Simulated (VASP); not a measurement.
# Gap of BN, level by level, part 3 of 5

Aim: the band gap of BN at many levels of theory on one cell, with the cost of each. LASPH is on for some levels and off for others; the table marks which. The start is a cell from a database of measured crystal structures.

VASP 6.6.1, plane waves and PAW; the level of theory is named at each step.

So far, least gap on mesh and path (eV): step 2 (bands, level LDA) 4.05; step 3 (bands, level PBEsol) 4.12; step 4 (bands, level PBE) 4.23; step 5 (bands, level r2SCAN) 4.84.

### Step 6. Bands with TB-mBJ

This step: TB-mBJ; plane waves and PAW (B, N) (VASP 6.6.1).

TB-mBJ is a local potential fitted to gaps: it costs far less than a hybrid but gives no energy.

File INCAR:

```
SYSTEM = BN
PREC = Accurate
ENCUT = 520
EDIFF = 1E-06
NELM = 150
ISMEAR = 0
SIGMA = 0.02
LREAL = .FALSE.
ALGO = Normal
METAGGA = MBJ
LASPH = .TRUE.
NBANDS = 22
LORBIT = 11
LWAVE = .FALSE.
LCHARG = .FALSE.
KPAR = 8
```

File POSCAR:

```
BN
1.0
    2.5039900000      0.0000000000      0.0000000000
   -1.2519950000      2.1685189508      0.0000000000
    0.0000000000      0.0000000000      6.6612000000
B N
2 2
Direct
    0.3333333333      0.6666666667      0.2500000000
    0.6666666667      0.3333333333      0.7500000000
    0.3333333333      0.6666666667      0.7500000000
    0.6666666667      0.3333333333      0.2500000000
```

File KPOINTS:

```
Automatic mesh
0
Gamma
6 6 2
0 0 0
```

File KPOINTS_OPT:

```
Line mode
16
Line-mode
Reciprocal
  0.00000000   0.00000000   0.00000000 GAMMA
  0.50000000   0.00000000   0.00000000 M

  0.50000000   0.00000000   0.00000000 M
  0.33333333   0.33333333   0.00000000 K

  0.33333333   0.33333333   0.00000000 K
  0.00000000   0.00000000   0.00000000 GAMMA

  0.00000000   0.00000000   0.00000000 GAMMA
  0.00000000   0.00000000   0.50000000 A

  0.00000000   0.00000000   0.50000000 A
  0.50000000   0.00000000   0.50000000 L

  0.50000000   0.00000000   0.50000000 L
  0.33333333   0.33333333   0.50000000 H

  0.33333333   0.33333333   0.50000000 H
  0.00000000   0.00000000   0.50000000 A

  0.50000000   0.00000000   0.50000000 L
  0.50000000   0.00000000   0.00000000 M

  0.33333333   0.33333333   0.00000000 K
  0.33333333   0.33333333   0.50000000 H
```

The projector-augmented-wave data sets are B and N (PBE family, release 64).

The run is started by

```
> mpirun -np 8 vasp_std
```

Numbers of over 12 decimals in the logs are rounded to 6 here.

Log:

```text
[... set-up lines as in an earlier step ...]
 entering main loop
       N       E                     dE             d eps       ncg     rms          rms(c)
DAV:   1     0.733721839984E+02    0.73372E+02   -0.76463E+03   616   0.675E+02
DAV:   2    -0.799682170388E+01   -0.81369E+02   -0.76966E+02   810   0.188E+02
DAV:   3    -0.106389484577E+02   -0.26421E+01   -0.26241E+01   788   0.301E+01
DAV:   4    -0.106522085055E+02   -0.13260E-01   -0.13259E-01   680   0.233E+00
[...]
DAV:  40    -0.351208525325E+00    0.65925E-05   -0.12348E-11   308   0.235E-05    0.772E-06
DAV:  41    -0.351203484190E+00    0.50411E-05   -0.44568E-12   308   0.183E-05    0.602E-06
DAV:  42    -0.351203012068E+00    0.47212E-06   -0.44178E-12   308   0.148E-05
   1 F= -.35120301E+00 E0= -.35120301E+00  d E =-.122694E-33
 Start KPOINTS_OPT (optional k-point list driver)
k-point batch [1-14\144]
       N       E                     dE             ncg
DAV:   1     0.208911565262E+03   -0.41430E+04      616
DAV:   2    -0.983926283024E+03   -0.11928E+04      818
DAV:   3    -0.102149886235E+04   -0.37573E+02      756
DAV:   4    -0.102163835588E+04   -0.13949E+00      700
DAV:   5    -0.102163899609E+04   -0.64021E-03      798
DAV:   6    -0.102163900145E+04   -0.53653E-05      706
DAV:   7    -0.102163900150E+04   -0.51868E-07      682
[...]
k-point batch [141-144\144]
       N       E                     dE             ncg
DAV:   1     0.861409136259E+04   -0.35228E+04      176
DAV:   2     0.834011126596E+04   -0.27398E+03      226
DAV:   3     0.833277286053E+04   -0.73384E+01      218
DAV:   4     0.833274334509E+04   -0.29515E-01      182
DAV:   5     0.833274319467E+04   -0.15043E-03      200
DAV:   6     0.833274319365E+04   -0.10205E-05      204
DAV:   7     0.833274319364E+04   -0.66593E-08      190
```

Elapsed: 27 s, on 8 MPI ranks of AMD EPYC 7R43, shared host; peak memory 1.2 GiB; 3.4 min of CPU time.

From OUTCAR (step 6):

```text
  Total      -17.0043217    -17.0043217     -2.1934648      0.0000000     -0.0000000      0.0000000
  in kB     -753.2195970   -753.2195970    -97.1612220      0.0000000     -0.0000000      0.0000000
  external PRESSURE =    -534.5334720 kB  Pullay stress =       0.0000000 kB

 POSITION                                       TOTAL-FORCE (eV/Angst)
 -----------------------------------------------------------------------------------
     -0.00000      1.44568      1.66530        -0.000000     -0.000000     -0.000000
      1.25200      0.72284      4.99590         0.000000      0.000000     -0.000000
     -0.00000      1.44568      4.99590         0.000000     -0.000000      0.000000
      1.25200      0.72284      1.66530        -0.000000      0.000000      0.000000
 -----------------------------------------------------------------------------------
    total drift:                               -0.000000      0.000000      0.000000

  FREE ENERGIE OF THE ION-ELECTRON SYSTEM (eV)
  ---------------------------------------------------
  free  energy   TOTEN  =        -0.3512030121 eV

  energy  without entropy=       -0.3512030121  energy(sigma->0) =       -0.35120301

[... 2 parts as in an earlier step ...]

[... 1 further part left out ...]
[key lines of the parts left out:]
E-fermi :   2.8080
```

This functional is a potential without an energy, so its energies, forces and stress mean nothing and are not read.

The electronic bands at the labelled points (eV, zero at the valence-band top; v1 is the highest filled band, c1 the lowest empty one):

| point | v4 | v3 | v2 | v1 | c1 | c2 | c3 | c4 |
| --- | --- | --- | --- | --- | --- | --- | --- | --- |
| Γ | -1.85 | -1.85 | -1.82 | -1.82 | 6.60 | 11.92 | 12.37 | 12.37 |
| M | -4.52 | -4.47 | -1.20 | -0.40 | 6.00 | 7.19 | 10.50 | 10.74 |
| K | -7.59 | -7.59 | -0.08 | -0.08 | 6.70 | 6.70 | 12.13 | 14.63 |
| Γ | -1.85 | -1.85 | -1.82 | -1.82 | 6.60 | 11.92 | 12.37 | 12.37 |
| A | -1.84 | -1.84 | -1.84 | -1.84 | 8.93 | 8.93 | 12.43 | 12.43 |
| L | -4.49 | -4.49 | -0.79 | -0.79 | 6.36 | 6.36 | 10.76 | 10.76 |
| H | -7.59 | -7.59 | -0.04 | -0.04 | 6.50 | 6.50 | 13.34 | 13.34 |
| A | -1.84 | -1.84 | -1.84 | -1.84 | 8.93 | 8.93 | 12.43 | 12.43 |
| jump to L | -4.49 | -4.49 | -0.79 | -0.79 | 6.36 | 6.36 | 10.76 | 10.76 |
| M | -4.52 | -4.47 | -1.20 | -0.40 | 6.00 | 7.19 | 10.50 | 10.74 |
| jump to K | -7.59 | -7.59 | -0.08 | -0.08 | 6.70 | 6.70 | 12.13 | 14.63 |
| H | -7.59 | -7.59 | -0.04 | -0.04 | 6.50 | 6.50 | 13.34 | 13.34 |

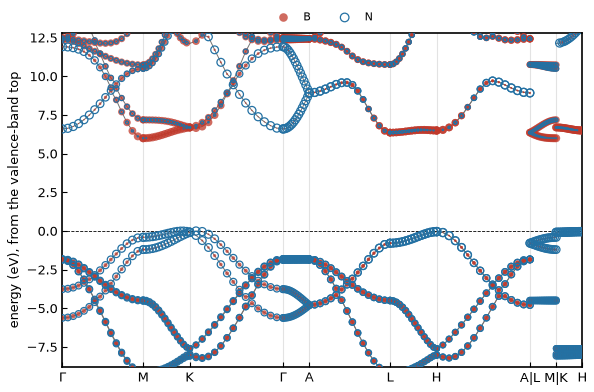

Electronic bands along the path; dots are coloured as in the legend, and their area grows with the weight.

The gap is 6.00 eV, indirect. Against LDA that is +1.95 eV; this run took 2.4 times the core time.

### Step 7. Bands with SCAN

This step: SCAN; plane waves and PAW (B, N) (VASP 6.6.1).

SCAN adds the kinetic-energy density; it is numerically more delicate than r2SCAN.

Edit INCAR of step 6 so:

```diff
@@ -4,3 +4,3 @@
 EDIFF = 1E-06
-NELM = 150
+NELM = 100
 ISMEAR = 0
@@ -9,3 +9,3 @@
 ALGO = Normal
-METAGGA = MBJ
+METAGGA = SCAN
 LASPH = .TRUE.
```

POSCAR is that of step 6.

KPOINTS is that of step 6.

KPOINTS_OPT is that of step 6.

The run is started by

```
> mpirun -np 8 vasp_std
```

Log:

```text
[... set-up lines as in an earlier step ...]
 entering main loop
       N       E                     dE             d eps       ncg     rms          rms(c)
DAV:   1     0.356324528560E+02    0.35632E+02   -0.77531E+03   616   0.691E+02
DAV:   2    -0.451484803327E+02   -0.80781E+02   -0.75233E+02   816   0.188E+02
DAV:   3    -0.477546278112E+02   -0.26061E+01   -0.25870E+01   776   0.300E+01
DAV:   4    -0.477665778378E+02   -0.11950E-01   -0.11949E-01   690   0.224E+00
[...]
DAV:  14    -0.393034849731E+02    0.21873E-05   -0.36971E-07   540   0.485E-03    0.617E-03
DAV:  15    -0.393034872969E+02   -0.23238E-05   -0.81300E-08   344   0.304E-03    0.144E-03
DAV:  16    -0.393034877472E+02   -0.45030E-06   -0.36595E-08   314   0.114E-03
   1 F= -.39303488E+02 E0= -.39303488E+02  d E =-.176284E-54
 Start KPOINTS_OPT (optional k-point list driver)
k-point batch [1-14\144]
       N       E                     dE             ncg
DAV:   1     0.549037354592E+02   -0.42970E+04      616
DAV:   2    -0.113302511475E+04   -0.11879E+04      814
DAV:   3    -0.117306674718E+04   -0.40042E+02      756
DAV:   4    -0.117319063188E+04   -0.12388E+00      676
DAV:   5    -0.117319103773E+04   -0.40585E-03      772
DAV:   6    -0.117319104023E+04   -0.24988E-05      696
DAV:   7    -0.117319104025E+04   -0.18636E-07      646
[...]
k-point batch [141-144\144]
       N       E                     dE             ncg
DAV:   1     0.857616122446E+04   -0.35607E+04      176
DAV:   2     0.829951896646E+04   -0.27664E+03      220
DAV:   3     0.829149459291E+04   -0.80244E+01      224
DAV:   4     0.829146676575E+04   -0.27827E-01      188
DAV:   5     0.829146665978E+04   -0.10598E-03      208
DAV:   6     0.829146665922E+04   -0.56211E-06      210
```

It took 50 s on 8 MPI ranks; peak memory 1.1 GiB.

OUTCAR, selected parts (step 7):

```text
  Total       -0.5634294     -0.5634294      0.0617743      0.0000000     -0.0000000      0.0000000
  in kB      -24.9575403    -24.9575403      2.7363394      0.0000000     -0.0000000      0.0000000
  external PRESSURE =     -15.7262470 kB  Pullay stress =       0.0000000 kB

 POSITION                                       TOTAL-FORCE (eV/Angst)
 -----------------------------------------------------------------------------------
     -0.00000      1.44568      1.66530        -0.000000      0.000000      0.000000
      1.25200      0.72284      4.99590         0.000000     -0.000000      0.000000
     -0.00000      1.44568      4.99590         0.000000     -0.000000      0.000000
      1.25200      0.72284      1.66530        -0.000000      0.000000      0.000000
 -----------------------------------------------------------------------------------
    total drift:                               -0.000000      0.000000      0.000000

  FREE ENERGIE OF THE ION-ELECTRON SYSTEM (eV)
  ---------------------------------------------------
  free  energy   TOTEN  =       -39.3034877472 eV

  energy  without entropy=      -39.3034877472  energy(sigma->0) =      -39.30348775

[... 2 parts as in an earlier step ...]

[... 1 further part left out ...]
[key lines of the parts left out:]
E-fermi :   2.1757
```

The electronic bands at the labelled points (eV, zero at the valence-band top; v1 is the highest filled band, c1 the lowest empty one):

| point | v4 | v3 | v2 | v1 | c1 | c2 | c3 | c4 |
| --- | --- | --- | --- | --- | --- | --- | --- | --- |
| Γ | -1.40 | -1.40 | -1.37 | -1.37 | 5.50 | 10.91 | 12.27 | 12.27 |
| M | -4.34 | -4.27 | -1.49 | -0.48 | 4.74 | 6.19 | 10.12 | 10.59 |
| K | -7.54 | -7.54 | -0.12 | -0.12 | 5.43 | 5.43 | 11.15 | 13.93 |
| Γ | -1.40 | -1.40 | -1.37 | -1.37 | 5.50 | 10.91 | 12.27 | 12.27 |
| A | -1.39 | -1.39 | -1.39 | -1.39 | 7.97 | 7.97 | 12.33 | 12.33 |
| L | -4.31 | -4.31 | -0.97 | -0.97 | 5.22 | 5.22 | 10.55 | 10.55 |
| H | -7.55 | -7.55 | -0.04 | -0.04 | 5.20 | 5.20 | 12.42 | 12.42 |
| A | -1.39 | -1.39 | -1.39 | -1.39 | 7.97 | 7.97 | 12.33 | 12.33 |
| jump to L | -4.31 | -4.31 | -0.97 | -0.97 | 5.22 | 5.22 | 10.55 | 10.55 |
| M | -4.34 | -4.27 | -1.49 | -0.48 | 4.74 | 6.19 | 10.12 | 10.59 |
| jump to K | -7.54 | -7.54 | -0.12 | -0.12 | 5.43 | 5.43 | 11.15 | 13.93 |
| H | -7.55 | -7.55 | -0.04 | -0.04 | 5.20 | 5.20 | 12.42 | 12.42 |

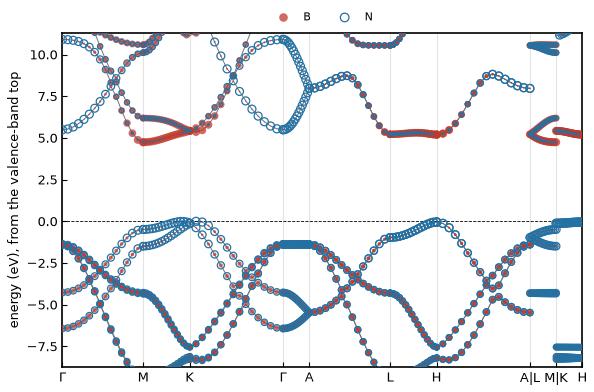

Electronic bands along the path; dots are coloured as in the legend, and their area grows with the weight.

The gap is 4.74 eV, indirect. Against LDA that is +0.70 eV; this run took 4.4 times the core time.

### Step 8. Starting orbitals for the hybrid

This step: PBE; plane waves and PAW (B, N) (VASP 6.6.1).

A hybrid converges badly from random orbitals, so a cheap semilocal run writes a WAVECAR on the same mesh first.

File INCAR:

```
SYSTEM = BN
PREC = Accurate
ENCUT = 520
EDIFF = 1E-05
NELM = 100
ISMEAR = 0
SIGMA = 0.02
LREAL = .FALSE.
ALGO = Normal
GGA = PE
NBANDS = 14
LORBIT = 11
LWAVE = .TRUE.
LCHARG = .FALSE.
KPAR = 8
```

POSCAR is that of step 7.

KPOINTS is that of step 7.

The run is started by

```
> mpirun -np 8 vasp_std
```

Log:

```text
[... set-up lines as in an earlier step ...]
 entering main loop
       N       E                     dE             d eps       ncg     rms          rms(c)
DAV:   1     0.583614507751E+02    0.58361E+02   -0.82080E+03   392   0.106E+03
DAV:   2    -0.345618744302E+02   -0.92923E+02   -0.81381E+02   524   0.241E+02
DAV:   3    -0.386837884566E+02   -0.41219E+01   -0.41031E+01   536   0.525E+01
DAV:   4    -0.387175766294E+02   -0.33788E-01   -0.33785E-01   434   0.525E+00
DAV:   5    -0.387179584068E+02   -0.38178E-03   -0.38166E-03   536   0.537E-01    0.113E+01
DAV:   6    -0.355117159715E+02    0.32062E+01   -0.64122E+00   470   0.200E+01    0.508E+00
DAV:   7    -0.352266961118E+02    0.28502E+00   -0.51566E-01   476   0.584E+00    0.314E+00
DAV:   8    -0.351497569034E+02    0.76939E-01   -0.26336E-01   458   0.361E+00    0.431E-01
DAV:   9    -0.351460801921E+02    0.36767E-02   -0.14322E-02   428   0.986E-01    0.191E-01
DAV:  10    -0.351470043015E+02   -0.92411E-03   -0.12472E-03   434   0.288E-01    0.339E-02
DAV:  11    -0.351471069027E+02   -0.10260E-03   -0.11656E-04   494   0.926E-02    0.252E-02
DAV:  12    -0.351471140972E+02   -0.71945E-05   -0.29209E-05   410   0.421E-02
   1 F= -.35147114E+02 E0= -.35147114E+02  d E =-.647781E-31
 writing wavefunctions
```

Wall time 3.2 s (8 MPI ranks); peak memory 0.96 GiB.

Parts of OUTCAR (step 8):

```text
   k-points           NKPTS =     14   k-points in BZ     NKDIM =     14   number of bands    NBANDS=     14

   NELECT =      16.0000    total number of electrons

 E-fermi :   2.4072

 k-point     1 :       0.0000    0.0000    0.0000
  band No.  band energies     occupation
    ...
      4      -1.8623      2.00000
      5       0.9227      2.00000
      6       0.9227      2.00000
      7       0.9587      2.00000
      8       0.9587      2.00000
      9       7.4905      0.00000
     10      12.5276      0.00000
     11      13.8058      0.00000
     12      13.8058      0.00000
     13      13.9265      0.00000
    ...

  Total        0.8667945      0.8667945      0.6222277      0.0000000     -0.0000000     -0.0000000
  in kB       38.3953351     38.3953351     27.5620578      0.0000000     -0.0000000     -0.0000000
  external PRESSURE =      34.7842427 kB  Pullay stress =       0.0000000 kB

 POSITION                                       TOTAL-FORCE (eV/Angst)
 -----------------------------------------------------------------------------------
     -0.00000      1.44568      1.66530         0.000000     -0.000000      0.000000
      1.25200      0.72284      4.99590        -0.000000      0.000000      0.000000
     -0.00000      1.44568      4.99590         0.000000     -0.000000      0.000000
      1.25200      0.72284      1.66530        -0.000000      0.000000      0.000000
 -----------------------------------------------------------------------------------
    total drift:                               -0.000000      0.000000      0.000000

  FREE ENERGIE OF THE ION-ELECTRON SYSTEM (eV)
  ---------------------------------------------------
  free  energy   TOTEN  =       -35.1471140972 eV

  energy  without entropy=      -35.1471140972  energy(sigma->0) =      -35.14711410

[... 8 parts as in an earlier step ...]

[... 8 further parts left out ...]
```

The gap is read on the k-mesh alone, so it is an upper bound where the band edges lie off the mesh.

A gap read on the k-mesh alone can miss the band edges.

Numbers from this step:

- SCF cycles: 12
- bands: 14
- free energy (TOTEN): -35.15 eV
- Fermi energy: 2.407 eV
- pressure: 3.478 GPa
- valence top at k: 0.3333, 0.3333, 0.5
- least direct gap at k: 0.3333, 0.3333, 0.5
- gap on the k-mesh: 4.275 eV
- least direct gap on the k-mesh: 4.635 eV

### Step 9. Bands with HSE06

This step: HSE06; plane waves and PAW (B, N) (VASP 6.6.1).

HSE06 mixes in a quarter of exact exchange at short range, at far higher cost; in semiconductors this cures much of the gap error, while metals seldom gain.

File INCAR:

```
SYSTEM = BN
PREC = Accurate
ENCUT = 520
EDIFF = 1E-06
NELM = 100
ISMEAR = 0
SIGMA = 0.02
LREAL = .FALSE.
ALGO = Normal
LHFCALC = .TRUE.
AEXX = 0.25
GGA = PE
HFSCREEN = 0.2
LASPH = .TRUE.
NBANDS = 14
PRECFOCK = Fast
LORBIT = 11
LWAVE = .FALSE.
LCHARG = .FALSE.
KPAR = 8
```

POSCAR is that of step 8.

KPOINTS is that of step 8.

Edit KPOINTS_OPT of step 7 so:

```diff
@@ -1,3 +1,3 @@
 Line mode
-16
+6
 Line-mode
```

The run starts from files that an earlier step left in the folder.

The run is started by

```
> mpirun -np 8 vasp_std
```

Log:

```text
[banner, memory and clock lines left out]
running    8 mpi-ranks, on    1 nodes
[...]
[... a notice as in an earlier step ...]

 LDA part: xc-table for (Slater+PW92), standard interpolation
 found WAVECAR, reading the header
 POSCAR, INCAR and KPOINTS ok, starting setup
[...]
reading WAVECAR
 the WAVECAR file was read successfully
 initial charge from wavefunction
 entering main loop
       N       E                     dE             d eps       ncg     rms          rms(c)
DAV:   1    -0.408483029148E+02   -0.40848E+02   -0.38960E-01   422   0.636E+00    0.667E-01
DAV:   2    -0.408515248169E+02   -0.32219E-02   -0.86002E-03   464   0.739E-01    0.447E-01
DAV:   3    -0.408500409759E+02    0.14838E-02   -0.12780E-03   458   0.281E-01    0.258E-01
DAV:   4    -0.408497398666E+02    0.30111E-03   -0.39340E-04   440   0.154E-01    0.151E-01
DAV:   5    -0.408496536584E+02    0.86208E-04   -0.59529E-05   434   0.671E-02    0.854E-02
DAV:   6    -0.408496258232E+02    0.27835E-04   -0.20309E-05   458   0.417E-02    0.459E-02
[...]
DAV:   8    -0.408496165935E+02    0.21530E-05   -0.96775E-07   268   0.104E-02    0.140E-02
DAV:   9    -0.408496159382E+02    0.65533E-06   -0.40503E-07   208   0.686E-03
   1 F= -.40849616E+02 E0= -.40849616E+02  d E =-.630860E-31
 Start KPOINTS_OPT (optional k-point list driver)
k-point batch [1-14\54]
       N       E                     dE             ncg
DAV:   1    -0.805671230339E+02   -0.90882E+04      392
DAV:   2    -0.132783118345E+04   -0.12473E+04      522
DAV:   3    -0.143149776889E+04   -0.10367E+03      452
DAV:   4    -0.143294488721E+04   -0.14471E+01      500
DAV:   5    -0.143296125124E+04   -0.16364E-01      512
DAV:   6    -0.143296146500E+04   -0.21376E-03      500
DAV:   7    -0.143296146955E+04   -0.45481E-05      398
DAV:   8    -0.143296146971E+04   -0.16144E-06      376
[...]
k-point batch [43-54\54]
       N       E                     dE             ncg
DAV:   1    -0.563130752986E+02   -0.10048E+05      336
DAV:   2    -0.100500718605E+04   -0.94869E+03      432
DAV:   3    -0.106739427162E+04   -0.62387E+02      408
DAV:   4    -0.106818495922E+04   -0.79069E+00      420
DAV:   5    -0.106819127190E+04   -0.63127E-02      414
DAV:   6    -0.106819132139E+04   -0.49491E-04      408
DAV:   7    -0.106819132190E+04   -0.50924E-06      306
```

The job ended after 2 min (8 MPI ranks; peak memory 1.9 GiB; 15 min of CPU time).

Parts of OUTCAR (step 9):

```text
 POSITION                                       TOTAL-FORCE (eV/Angst)
 -----------------------------------------------------------------------------------
     -0.00000      1.44568      1.66530        -0.000000     -0.000000      0.000000
      1.25200      0.72284      4.99590        -0.000000      0.000000      0.000000
     -0.00000      1.44568      4.99590        -0.000000      0.000000     -0.000000
      1.25200      0.72284      1.66530         0.000000     -0.000000     -0.000000
 -----------------------------------------------------------------------------------
    total drift:                               -0.000000     -0.000000      0.000000

  FREE ENERGIE OF THE ION-ELECTRON SYSTEM (eV)
  ---------------------------------------------------
  free  energy   TOTEN  =       -40.8496159382 eV

  energy  without entropy=      -40.8496159382  energy(sigma->0) =      -40.84961594

[... 1 part as in an earlier step ...]

[... 2 further parts left out ...]
[key lines of the parts left out:]
E-fermi :   1.5815
```

The k-mesh is coarse for exact exchange; levels may shift by about 0.1 eV on a finer one.

The electronic bands at the labelled points (eV, zero at the valence-band top; v1 is the highest filled band, c1 the lowest empty one):

| point | v4 | v3 | v2 | v1 | c1 | c2 | c3 | c4 |
| --- | --- | --- | --- | --- | --- | --- | --- | --- |
| Γ | -1.60 | -1.60 | -1.56 | -1.56 | 6.41 | 12.00 | 13.29 | 13.31 |
| M | -4.65 | -4.58 | -1.56 | -0.52 | 5.58 | 7.07 | 11.05 | 11.51 |
| K | -7.98 | -7.98 | -0.10 | -0.10 | 6.27 | 6.27 | 12.02 | 14.88 |
| Γ | -1.60 | -1.60 | -1.56 | -1.56 | 6.41 | 12.00 | 13.29 | 13.30 |
| A | -1.58 | -1.58 | -1.58 | -1.58 | 8.95 | 8.95 | 13.36 | 13.36 |
| L | -4.61 | -4.61 | -1.02 | -1.02 | 6.07 | 6.07 | 11.49 | 11.49 |
| H | -7.99 | -7.99 | -0.03 | -0.03 | 6.04 | 6.04 | 13.30 | 13.30 |
| A | -1.58 | -1.58 | -1.58 | -1.58 | 8.95 | 8.95 | 13.36 | 13.36 |
| jump to L | -4.61 | -4.61 | -1.02 | -1.02 | 6.07 | 6.07 | 11.49 | 11.49 |
| M | -4.65 | -4.58 | -1.56 | -0.52 | 5.58 | 7.07 | 11.05 | 11.51 |
| jump to K | -7.98 | -7.98 | -0.10 | -0.10 | 6.27 | 6.27 | 12.02 | 14.88 |
| H | -7.99 | -7.99 | -0.03 | -0.03 | 6.04 | 6.04 | 13.30 | 13.30 |

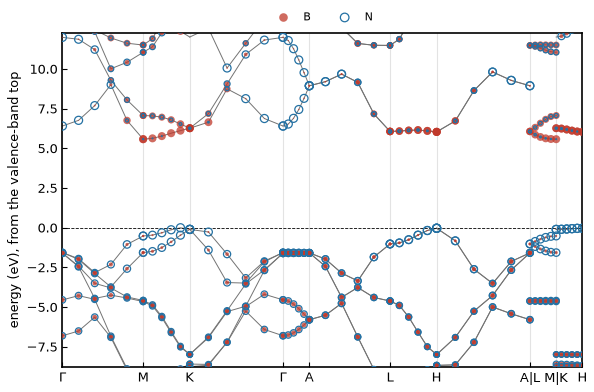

Electronic bands along the path; dots are coloured as in the legend, and their area grows with the weight.

The gap is 5.58 eV, indirect. Against LDA that is +1.54 eV; this run took 11 times the core time, on fewer points of the path.

(Continued in part 4 of 5.)

[Lines on the potential files, build, host, timing and source positions are cut from VASP's logs without a mark.]

[Logs are printed without paths, hosts, clocks, repeated set-up lines and the standing remarks that a program may print on its own settings, such as how far it seeks lower states.]

[Hosts, paths, dates, database ids (printed as entryN), source tags and the programs' standing remarks are cut or masked in the printed files.]

[A measured line is paired with the nearest computed mode of its activity, which favours agreement.]

[In band tables of VASP the shares of atoms and orbitals are scaled to a sum of 1 inside the atoms' spheres.]
